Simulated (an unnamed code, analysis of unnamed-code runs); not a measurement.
# Charge-transition level of the Mn on the Ga site in GaP (LDA)

How near does this set-up come to the measured charge-transition level? Subject: Mn on the Ga site in GaP. Set-up: LDA, 64-site cell, LDA lattice, 420 eV, k: the single point 1/4 1/4 1/4 then 2x2x2 shifted 0.5 0.5 0.5. The model is a cell of 64 host atoms with 1 Ga taken out and 1 Mn put in. The level is the Fermi energy at which two charge states have equal formation energy, after a correction for the images of the charge. A local or semilocal functional is the cheapest first rung.

**The experiment.** (0/-1) level above the valence-band top: 0.4 eV, by temperature-dependent Hall effect (quoted in “Electronic structure of transition-atom impurities in GaP”, 1985, V. A. Singh and Alex Zunger, quoting earlier work (1976)). The calculation is set beside it at the end.

Main program and level: unnamed code; plane-wave PAW DFT, LDA; relaxation of all atoms of a defect supercell.

## 1. Starting point

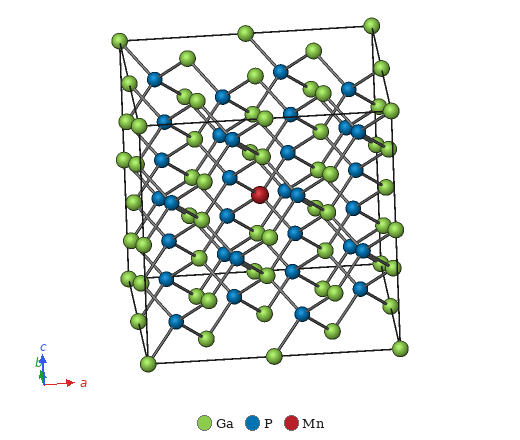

Start, viewed slightly off an axis; gallium green, phosphorus blue, manganese red. Bonds to atoms that aren't drawn are left out. Some periodic images of atoms are drawn too.

The cell holds 64 atoms: 31 Ga, 32 P and 1 Mn. Its edges and angles: a = 10.783 Å, b = 10.783 Å, c = 10.783 Å, α = 90.0°, β = 90.0°, γ = 90.0°. It derives from GaP (space group F-43m). Nearest the centre at fractional (0.500, 0.500, 0.500): Mn57 at 0.00 Å, P23 at 2.33 Å, P61 at 2.33 Å, P16 at 2.33 Å, P38 at 2.33 Å, Ga58 at 3.81 Å, Ga60 at 3.81 Å, Ga59 at 3.81 Å.

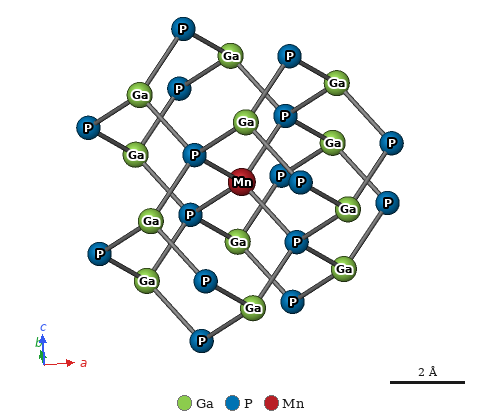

The atoms within 5 Å of the centre.

The host's primitive cell comes from a first run (plane-wave PAW DFT, LDA; relaxation of the host's cell and atoms): vectors of 3.812, 3.812 and 3.812 Å. That is 19.59 Å³ an atom, 3.2 % under the diffraction cell's volume. The supercell is built on it.

## 2. Relaxation, charge 0

Every later number rests on the structure around the defect, so the atoms are relaxed at the host's lattice first.

File relax0/input.yaml:

```yaml
relax:
  f_tol: 0.02
  max_steps: 80
  random_displacement: { amplitude: 0.05, seed: 101 }
crystal:
  lattice:
    - [10.78263533, 0.0, 0.0]
    - [0.0, 0.0, -10.78263533]
    - [0.0, 10.78263533, 0.0]
  atoms:
    - { symbol: Ga, position: [0.0, 0.0, 0.0] }
    - { symbol: Ga, position: [0.0, 0.25, 0.25] }
    - { symbol: Ga, position: [0.25, 0.0, 0.25] }
    - { symbol: Ga, position: [0.25, 0.25, 0.0] }
    - { symbol: P, position: [0.125, 0.125, 0.125] }
    - { symbol: P, position: [0.125, 0.375, 0.375] }
    - { symbol: P, position: [0.375, 0.125, 0.375] }
    - { symbol: P, position: [0.375, 0.375, 0.125] }
    - { symbol: Ga, position: [0.0, 0.0, 0.5] }
    - { symbol: Ga, position: [0.0, 0.25, 0.75] }
    - { symbol: Ga, position: [0.25, 0.0, 0.75] }
    - { symbol: Ga, position: [0.25, 0.25, 0.5] }
    - { symbol: P, position: [0.125, 0.125, 0.625] }
    - { symbol: P, position: [0.125, 0.375, 0.875] }
    - { symbol: P, position: [0.375, 0.125, 0.875] }
    - { symbol: P, position: [0.375, 0.375, 0.625] }
    - { symbol: Ga, position: [0.0, 0.5, 0.0] }
    - { symbol: Ga, position: [0.0, 0.75, 0.25] }
    - { symbol: Ga, position: [0.25, 0.5, 0.25] }
    - { symbol: Ga, position: [0.25, 0.75, 0.0] }
    - { symbol: P, position: [0.125, 0.625, 0.125] }
    - { symbol: P, position: [0.125, 0.875, 0.375] }
    - { symbol: P, position: [0.375, 0.625, 0.375] }
    - { symbol: P, position: [0.375, 0.875, 0.125] }
    - { symbol: Ga, position: [0.0, 0.5, 0.5] }
    - { symbol: Ga, position: [0.0, 0.75, 0.75] }
    - { symbol: Ga, position: [0.25, 0.5, 0.75] }
    - { symbol: Ga, position: [0.25, 0.75, 0.5] }
    - { symbol: P, position: [0.125, 0.625, 0.625] }
    - { symbol: P, position: [0.125, 0.875, 0.875] }
    - { symbol: P, position: [0.375, 0.625, 0.875] }
    - { symbol: P, position: [0.375, 0.875, 0.625] }
    - { symbol: Ga, position: [0.5, 0.0, 0.0] }
    - { symbol: Ga, position: [0.5, 0.25, 0.25] }
    - { symbol: Ga, position: [0.75, 0.0, 0.25] }
    - { symbol: Ga, position: [0.75, 0.25, 0.0] }
    - { symbol: P, position: [0.625, 0.125, 0.125] }
    - { symbol: P, position: [0.625, 0.375, 0.375] }
    - { symbol: P, position: [0.875, 0.125, 0.375] }
    - { symbol: P, position: [0.875, 0.375, 0.125] }
    - { symbol: Ga, position: [0.5, 0.0, 0.5] }
    - { symbol: Ga, position: [0.5, 0.25, 0.75] }
    - { symbol: Ga, position: [0.75, 0.0, 0.75] }
    - { symbol: Ga, position: [0.75, 0.25, 0.5] }
    - { symbol: P, position: [0.625, 0.125, 0.625] }
    - { symbol: P, position: [0.625, 0.375, 0.875] }
    - { symbol: P, position: [0.875, 0.125, 0.875] }
    - { symbol: P, position: [0.875, 0.375, 0.625] }
    - { symbol: Ga, position: [0.5, 0.5, 0.0] }
    - { symbol: Ga, position: [0.5, 0.75, 0.25] }
    - { symbol: Ga, position: [0.75, 0.5, 0.25] }
    - { symbol: Ga, position: [0.75, 0.75, 0.0] }
    - { symbol: P, position: [0.625, 0.625, 0.125] }
    - { symbol: P, position: [0.625, 0.875, 0.375] }
    - { symbol: P, position: [0.875, 0.625, 0.375] }
    - { symbol: P, position: [0.875, 0.875, 0.125] }
    - { symbol: Mn, position: [0.5, 0.5, 0.5], spin: 4.0 }
    - { symbol: Ga, position: [0.5, 0.75, 0.75] }
    - { symbol: Ga, position: [0.75, 0.5, 0.75] }
    - { symbol: Ga, position: [0.75, 0.75, 0.5] }
    - { symbol: P, position: [0.625, 0.625, 0.625] }
    - { symbol: P, position: [0.625, 0.875, 0.875] }
    - { symbol: P, position: [0.875, 0.625, 0.875] }
    - { symbol: P, position: [0.875, 0.875, 0.625] }
  host:
    repeats: [2, 2, 2]
    atoms:
      - { symbol: Ga, position: [0.0, 0.0, 0.0] }
      - { symbol: Ga, position: [0.0, 0.5, 0.5] }
      # ... 6 more atoms of the perfect host
basis:
  ecutwfc: 420
  xc_grid: 2
hamiltonian:
  xc: lda
kpoints:
  mp_grid: { grid: [1, 1, 1], shift: [0.25, 0.25, 0.25] }
magnetization:
  spin_polarized: true
  initial_magnetization: 4
  spin_locking: { lock_magnetization: hard }
scf:
  occupations: { method: fermi_dirac, width: 0.01 }
  max_iter: 120
output:
  forces: true
  charged_corrections:
    epsilon: 10.64
    static_epsilon: 12.49
    defect_position: [0.5, 0.5, 0.5]
checkpoint:
  write: "../relax0.run"
  compress: false
  write_wavefunctions: true
  write_every: 100000
```

Launch:

```console
$ dft run input.yaml --threads 4 --pin off --max-ram 7536MiB --backend cpu --events-out ev --progress --plain --runs-dir out
```

Numbers of over 12 decimals in the logs are rounded to 6 here.

The log of the run:

```text
[... repeated set-up lines and file paths are left out, and long positions are rounded to six places ...]
Engine: dft, aarch64-unknown-linux-gnu
Pseudopotentials: kind: paw
Pseudopotential: Ga, paw, valence charge 13, recommended cutoff 420 eV (normal), Ga.paw
Pseudopotential: P, paw, valence charge 5, recommended cutoff 420 eV (normal), P.paw
Pseudopotential: Mn, paw, valence charge 15, recommended cutoff 420 eV (normal), Mn.paw
Functional definition: SPW92
  exchange = slater_x
  correlation = pw_c
Crystal: 64 atoms, lattice volume = 1253.646 Å³
Basis set: ecut = 420 eV, 24405 PW (Γ), exchange–correlation on 150×150×150 points (8 copies of the dense FFT grid, shifted against one another)
Bands: 355, of which v1, the nominal top of the filled ones, is band 289 counted from 1 (288 counted from 0)
Symmetry: 1 space group operations
k-points: 1
Non-local potential: Ga, projectors of the file, l = 0: 2, l = 1: 2, l = 2: 3, l = 3: 1
Non-local potential: P, projectors of the file, l = 0: 2, l = 1: 2, l = 2: 2
Non-local potential: Mn, projectors of the file, l = 0: 3, l = 1: 2, l = 2: 3, l = 3: 1
PAW form: soft (Blöchl's): semilocal exchange-correlation on the pseudo side does not see the compensation charge
PAW frozen core: Ga, regenerated for the run's functional, and the local potential with it (the file was generated under x = pbe(κ = 0.804, μ = 0.219515), c = pbe(β = 0.066725))
PAW frozen core: P, regenerated for the run's functional, and the local potential with it (the file was generated under x = pbe(κ = 0.804, μ = 0.219515), c = pbe(β = 0.066725))
PAW frozen core: Mn, regenerated for the run's functional, and the local potential with it (the file was generated under x = pbe(κ = 0.804, μ = 0.219515), c = pbe(β = 0.066725))
PAW one-centre angular grid: Ga, 590 points (default); XC on 64 Gauss nodes
PAW one-centre angular grid: P, 110 points (default); XC on 64 Gauss nodes
PAW one-centre angular grid: Mn, 590 points (default); XC on 64 Gauss nodes
Initial density: superposition of atomic densities (chi_scale 0.1, normalization cell, long waves kept (reshape's long-wave potential 0.20 eV rms))
Starting moments: Σ|m| = 4 μB on 1 of 64 sites
Initial wavefunctions: pseudopotential atomic-orbital guess
Functional: x = slater, c = lda
SCF iter   1: F=—  HF=-142022.420329 eV  |F-HF|=—  |Δ(HF+E_count)|=         —  Δρ=2.53e-2 (↑2.53e-2 ↓2.46e-2)  dr2=4.91e1  dr2_m=6.70e-2  M=4.000 μB ∫|m|=4.885 μB  β_m=0.30  ethr=3.10e-3  ⟨swp⟩=7.5  Hψ=2902  notcnv=0
preconditioner: auto → Resta (q_TF=auto, 2.398 Å⁻¹)  ε∞=4.6  [insulator: Δε(μ)=0.061 eV  Ē_g=13.273 eV  σ=0.010 eV  W_gap=0.91  n_scr=256 (ndim 8)  ℏωp=25.0 eV  f_vac=0.000  D(μ)=8.69/eV (n_scr^D=26)  ε∞_Penn≈4.6]
spin=Collinear: Resta preconditioning applied to the charge; magnetization (m = ρ↑ − ρ↓) channel mixes plain (no charge-response kernel on spin).
SCF iter   2: F=—  HF=-142016.402314 eV  |F-HF|=—  |Δ(HF+E_count)|=    6.02e0  Δρ=1.65e-2 (↑1.62e-2 ↓1.65e-2)  dr2=1.57e1  dr2_m=6.49e-2  M=4.000 μB ∫|m|=4.656 μB  β_m=0.46  ethr=3.10e-3  ⟨swp⟩=3.0  Hψ=1413  notcnv=0  defer=122
SCF iter   3: F=—  HF=-142012.531616 eV  |F-HF|=—  |Δ(HF+E_count)|=    3.87e0  Δρ=8.10e-3 (↑8.10e-3 ↓7.85e-3)  dr2=3.60e0  dr2_m=8.58e-3  M=4.000 μB ∫|m|=4.600 μB  β_m=0.48  ethr=2.72e-3  ⟨swp⟩=2.5  Hψ=1355  notcnv=0  defer=122
SCF iter   4: F=—  HF=-142011.980646 eV  |F-HF|=—  |Δ(HF+E_count)|=   5.51e-1  Δρ=3.97e-3 (↑3.97e-3 ↓2.14e-3)  dr2=3.63e-1  dr2_m=3.34e-2  M=4.000 μB ∫|m|=4.506 μB  β_m=0.54  ethr=6.24e-4  ⟨swp⟩=3.5  Hψ=1311  notcnv=0  defer=122
SCF iter   5: F=—  HF=-142011.948287 eV  |F-HF|=—  |Δ(HF+E_count)|=   3.24e-2  Δρ=1.30e-3 (↑1.30e-3 ↓9.65e-4)  dr2=6.56e-2  dr2_m=3.60e-3  M=4.000 μB ∫|m|=4.541 μB  β_m=0.55  ethr=6.28e-5  ⟨swp⟩=4.0  Hψ=1426  notcnv=0  defer=118
SCF iter   6: F=—  HF=-142011.942834 eV  |F-HF|=—  |Δ(HF+E_count)|=         —  Δρ=6.71e-4 (↑6.71e-4 ↓4.01e-4)  dr2=1.14e-2  dr2_m=1.38e-3  M=4.000 μB ∫|m|=4.484 μB  β_m=0.55  ethr=1.13e-5  ⟨swp⟩=3.5  Hψ=1301  notcnv=0  defer=118
SCF iter   7: F=—  HF=-142011.943501 eV  |F-HF|=—  |Δ(HF+E_count)|=   6.67e-4  Δρ=2.33e-4 (↑2.33e-4 ↓2.09e-4)  dr2=2.05e-3  dr2_m=5.55e-5  M=4.000 μB ∫|m|=4.487 μB  β_m=0.74  ethr=1.98e-6  ⟨swp⟩=2.0  Hψ=1072  notcnv=0  defer=118
SCF iter   8: F=—  HF=-142011.944139 eV  |F-HF|=—  |Δ(HF+E_count)|=   6.39e-4  Δρ=1.95e-4 (↑1.95e-4 ↓8.34e-5)  dr2=9.94e-4  dr2_m=1.13e-4  M=4.000 μB ∫|m|=4.484 μB  β_m=0.65  ethr=3.54e-7  ⟨swp⟩=2.5  Hψ=1295  notcnv=0  defer=118
SCF iter   9: F=—  HF=-142011.944094 eV  |F-HF|=—  |Δ(HF+E_count)|=   4.51e-5  Δρ=6.92e-5 (↑6.92e-5 ↓3.46e-5)  dr2=1.02e-4  dr2_m=1.07e-5  M=4.000 μB ∫|m|=4.485 μB  β_m=0.74  ethr=1.72e-7  ⟨swp⟩=2.5  Hψ=1347  notcnv=0  defer=118
SCF iter  10: F=—  HF=-142011.944106 eV  |F-HF|=—  |Δ(HF+E_count)|=   1.22e-5  Δρ=1.86e-5 (↑1.86e-5 ↓9.35e-6)  dr2=7.84e-6  dr2_m=7.66e-7  M=4.000 μB ∫|m|=4.484 μB  β_m=0.71  ethr=1.77e-8  ⟨swp⟩=2.0  Hψ=1071  notcnv=0  defer=118
SCF iter  11: F=-142011.944103 eV  HF=-142011.944106 eV  |F-HF|=2.32e-6  |Δ(HF+E_count)|=   8.14e-7  Δρ=1.14e-5 (↑1.14e-5 ↓4.24e-6)  dr2=2.72e-6  dr2_m=2.90e-7  M=4.000 μB ∫|m|=4.484 μB  ethr=1.36e-9  ⟨swp⟩=2.5  Hψ=2588  notcnv=0
SCF 1 converged in 11 iterations: F = -142011.944103 eV  dr2 = 2.72e-6
  greatest PAW one-centre occupation: 1.003 electrons in one spin orbital (limit 2), on the Mn atom at site 56 (counted from 0), in its partial waves of l = 1
relax step   1: F+E_penalty+E_count = -142011.94410324 eV  Δ(F+E_penalty+E_count) = +0.000e0 eV  max|allowed force component| = 1.029e0 eV/Å  Δτ_max = 0.0000 Å  (11 SCF iters, dr2 threshold 1.00e-5 eV, accepted)
[... the SCF cycles and remarks between the steps are left out from here to the last step ...]
relax step   2: F+E_penalty+E_count = -142012.76013763 eV  Δ(F+E_penalty+E_count) = -8.160e-1 eV  max|allowed force component| = 4.610e-1 eV/Å  Δτ_max = 0.0677 Å  (8 SCF iters, dr2 threshold 6.61e-5 eV, accepted)
relax step   3: F+E_penalty+E_count = -142012.81465179 eV  Δ(F+E_penalty+E_count) = -5.451e-2 eV  max|allowed force component| = 3.024e-1 eV/Å  Δτ_max = 0.1577 Å  (8 SCF iters, dr2 threshold 1.33e-5 eV, accepted)
relax step   4: F+E_penalty+E_count = -142012.88911140 eV  Δ(F+E_penalty+E_count) = -7.446e-2 eV  max|allowed force component| = 8.975e-2 eV/Å  Δτ_max = 0.1260 Å  (7 SCF iters, dr2 threshold 1.84e-5 eV, accepted)
relax step   5: F+E_penalty+E_count = -142012.89196853 eV  Δ(F+E_penalty+E_count) = -2.857e-3 eV  max|allowed force component| = 2.175e-2 eV/Å  Δτ_max = 0.0134 Å  (8 SCF iters, dr2 threshold 7.09e-7 eV, accepted)
SCF iter   1: F=—  HF=-142012.893376 eV  |F-HF|=—  |Δ(HF+E_count)|=         —  Δρ=1.33e-4 (↑1.33e-4 ↓1.06e-4)  dr2=2.58e-4  dr2_m=8.92e-5  M=4.000 μB ∫|m|=4.463 μB  β_m=0.65  ethr=4.80e-7  ⟨swp⟩=5.0  Hψ=1606  notcnv=0  defer=118
SCF iter   2: F=—  HF=-142012.892332 eV  |F-HF|=—  |Δ(HF+E_count)|=   1.04e-3  Δρ=4.20e-5 (↑4.08e-5 ↓4.20e-5)  dr2=4.10e-5  dr2_m=7.01e-6  M=4.000 μB ∫|m|=4.463 μB  β_m=0.56  ethr=4.46e-8  ⟨swp⟩=2.5  Hψ=1403  notcnv=0  defer=118
SCF iter   3: F=—  HF=-142012.892340 eV  |F-HF|=—  |Δ(HF+E_count)|=   7.92e-6  Δρ=3.07e-5 (↑3.07e-5 ↓1.89e-5)  dr2=7.66e-6  dr2_m=4.62e-6  M=4.000 μB ∫|m|=4.462 μB  β_m=0.57  ethr=7.10e-9  ⟨swp⟩=3.0  Hψ=1371  notcnv=0  defer=118
SCF iter   4: F=—  HF=-142012.892339 eV  |F-HF|=—  |Δ(HF+E_count)|=   1.51e-6  Δρ=8.26e-6 (↑3.37e-6 ↓8.26e-6)  dr2=1.75e-6  dr2_m=1.83e-7  M=4.000 μB ∫|m|=4.462 μB  β_m=0.70  ethr=1.32e-9  ⟨swp⟩=3.0  Hψ=1307  notcnv=0  defer=118
SCF iter   5: F=—  HF=-142012.892341 eV  |F-HF|=—  |Δ(HF+E_count)|=   1.85e-6  Δρ=4.94e-6 (↑4.94e-6 ↓4.47e-6)  dr2=3.60e-7  dr2_m=2.21e-7  M=4.000 μB ∫|m|=4.462 μB  β_m=0.85  ethr=3.03e-10  ⟨swp⟩=3.0  Hψ=1361  notcnv=0  defer=118
SCF iter   6: F=—  HF=-142012.892341 eV  |F-HF|=—  |Δ(HF+E_count)|=   2.60e-7  Δρ=2.62e-6 (↑2.62e-6 ↓1.23e-6)  dr2=9.39e-8  dr2_m=3.10e-8  M=4.000 μB ∫|m|=4.462 μB  β_m=0.88  ethr=6.23e-11  ⟨swp⟩=3.5  Hψ=1434  notcnv=0  defer=118
SCF iter   7: F=—  HF=-142012.892341 eV  |F-HF|=—  |Δ(HF+E_count)|=   2.63e-8  Δρ=1.67e-6 (↑1.67e-6 ↓4.85e-7)  dr2=5.11e-8  dr2_m=5.76e-9  M=4.000 μB ∫|m|=4.462 μB  β_m=0.78  ethr=1.62e-11  ⟨swp⟩=2.5  Hψ=1290  notcnv=0  defer=118
SCF iter   8: F=-142012.892341 eV  HF=-142012.892341 eV  |F-HF|=7.35e-8  |Δ(HF+E_count)|=   8.59e-9  Δρ=1.15e-6 (↑9.34e-7 ↓1.15e-6)  dr2=7.70e-8  dr2_m=3.58e-10  M=4.000 μB ∫|m|=4.462 μB  ethr=8.85e-12  ⟨swp⟩=2.5  Hψ=2180  notcnv=0
SCF 6 converged in 8 iterations: F = -142012.892341 eV  dr2 = 7.70e-8
relax step   6: F+E_penalty+E_count = -142012.89234087 eV  Δ(F+E_penalty+E_count) = -3.723e-4 eV  max|allowed force component| = 6.316e-3 eV/Å  Δτ_max = 0.0039 Å  (8 SCF iters, accepted)
NSCF: frozen V_eff on 1 k-points
the band table was solved once a step of the walk had ended and its energy, with any forces and stress, was formed, with the checks that follow a solve (2788 applications of the Hamiltonian). They found nothing against the state; [...]
SCF converged after 8 iterations
Stability checked in part: among states of this total moment the steps that led to this state did not find it unstable. No probe was made; neither looks for a lower state of another moment (fixed_total_moment; see scf.lower_state_search)
Magnetization: 4.0000 μB (291.0000 up, 287.0000 down)
Absolute magnetization: 4.4611 μB (∫|ρ↑−ρ↓|, with the PAW one-centre terms)
Spin contamination: 0.2154 ħ² per cell (⟨S²⟩ above its minimum at these occupations)
Per-site moments (μB) at R_I (Å): [(-0.000499552, 0.961846), (0.000572675, 0.961453), (0.000564336, 0.961447), [... 61 left out ...]
Free energy (F): -142012.892341 eV
Harris-Foulkes:  -142012.892341 eV  (|F-HF|=7.35e-8)
Internal energy: -142012.889679 eV  (E = F + TS)
E sigma→0 (E₀):  -142012.891010 eV
Entropy (-TS):   -0.002662 eV (-0.042 meV/atom)
Fermi energy:    7.576648 (↑ 7.576648, ↓ 7.457643) eV
--- Per-component energies (eV) ---
  E_band       = -2143.689038
  E_kinetic    = 6189.618264
  E_local      = -70428.519180  (includes V_loc(G=0)·N_el)
  E_nonlocal   = 14606.534920
  E_hartree    = 32404.546788
  E_xc         = -4222.488439
  E_vxc        = -3934.215301  (∫ρ·V_xc dr)
  E_paw        = -77818.583409  (= ΣΔE_a)
  E_vpaw       = -13386.212333  (= ΣTr[D̂ρ^β])
  E_aug_tail   = -0.003943  (compensation charges beyond the density's cutoff)
  E_ewald      = -42801.716758
  E_core_change = 57.722078  (= ΣΔE_core)
  E_smearing   = -0.002662  (= −TS)
  E_closure    = 0.000000  (closes the sum)
  Σ components = -142012.892341   (vs F -142012.892341, Δ=0.00e0)
--- Forces (eV/Å), atoms counted from 1 ---
  atom   1  Ga     0.00062937    -0.00108221    -0.00082285
  atom   2  Ga    -0.00089397    -0.00069477    -0.00020641
  [... 9 atoms left out ...]
  atom  12  Ga     0.00033410     0.00174090    -0.00086089
  [... 3 atoms left out ...]
  atom  16  P     -0.00051918     0.00035854    -0.00086785
  [... 2 atoms left out ...]
  atom  19  Ga    -0.00190120    -0.00041515     0.00337508
  [... 3 atoms left out ...]
  atom  23  P      0.00216406    -0.00116256     0.00004422
  [... 4 atoms left out ...]
  atom  28  Ga     0.00063105     0.00466000    -0.00024568
  [... 9 atoms left out ...]
  atom  38  P     -0.00176220    -0.00100915    -0.00458455
  [... 3 atoms left out ...]
  atom  42  Ga    -0.00204124    -0.00087811     0.00084841
  [... 1 atom left out ...]
  atom  44  Ga     0.00064956     0.00631528     0.00174438
  [... 12 atoms left out ...]
  atom  57  Mn     0.00008338     0.00118443     0.00214380
  [... 3 atoms left out ...]
  atom  61  P     -0.00076010    -0.00232909    -0.00162874
  [... 3 atoms left out ...]
  max |Σ_I F_I| component: 2.07e-5 eV/Å
--- Band table (eV) ---
  k-point 0 ↑: bands = ["-72.6561", "-41.8185", "-41.8053", "-41.6871", [... 347 left out ...] "12.1199", "12.1355", "12.1730", "12.1739"]
  k-point 0 ↓: bands = ["-69.3224", "-38.6556", "-38.6246", "-38.3032", [... 347 left out ...] "12.1430", "12.1583", "12.2153", "12.2184"]
--- Relaxed structure (6 steps of the walk, 6 accepted, 0 SCFs on fresh bases) ---
  F+E_penalty+E_count = -142012.89234087 eV   max|allowed force component| = 6.316e-3 eV/Å
  atoms:
    - { symbol: Ga, position: [0.000328, -0.000176, 0.000643] }
    - { symbol: Ga, position: [0.000503, 0.250321, 0.251502] }
    [... 9 atoms left out ...]
    - { symbol: Ga, position: [0.250692, 0.250200, 0.502525] }
    [... 3 atoms left out ...]
    - { symbol: P, position: [0.376240, 0.375909, 0.624895] }
    [... 2 atoms left out ...]
    - { symbol: Ga, position: [0.250761, 0.499909, 0.250319] }
    [... 3 atoms left out ...]
    - { symbol: P, position: [0.381159, 0.620036, 0.374597] }
    [... 4 atoms left out ...]
    - { symbol: Ga, position: [0.253693, 0.746447, 0.501410] }
    [... 9 atoms left out ...]
    - { symbol: P, position: [0.620677, 0.380725, 0.374495] }
    [... 3 atoms left out ...]
    - { symbol: Ga, position: [0.499307, 0.250027, 0.751781] }
    [... 1 atom left out ...]
    - { symbol: Ga, position: [0.746991, 0.253229, 0.501362] }
    [... 12 atoms left out ...]
    - { symbol: Mn, position: [0.497360, 0.496780, 0.500564] }
    [... 3 atoms left out ...]
    - { symbol: P, position: [0.621050, 0.620516, 0.620768] }
    [... 3 atoms left out ...]
```

Wall time 5.9 min (4 threads of Arm Neoverse V2, shared host); peak memory 4.5 GiB; 23 min of CPU time.

[end of part 1 of 2]

[Logs are printed without paths, hosts, clocks, repeated set-up lines and the standing remarks that a program may print on its own settings, such as how far it seeks lower states.]

[Hosts, paths, dates, database ids (printed as entryN), source tags and the programs' standing remarks are cut or masked in the printed files.]

[For some hosts the program warned that the k-mesh of the response run may be too coarse for force constants and the static dielectric constant; such warnings are not shown here.]
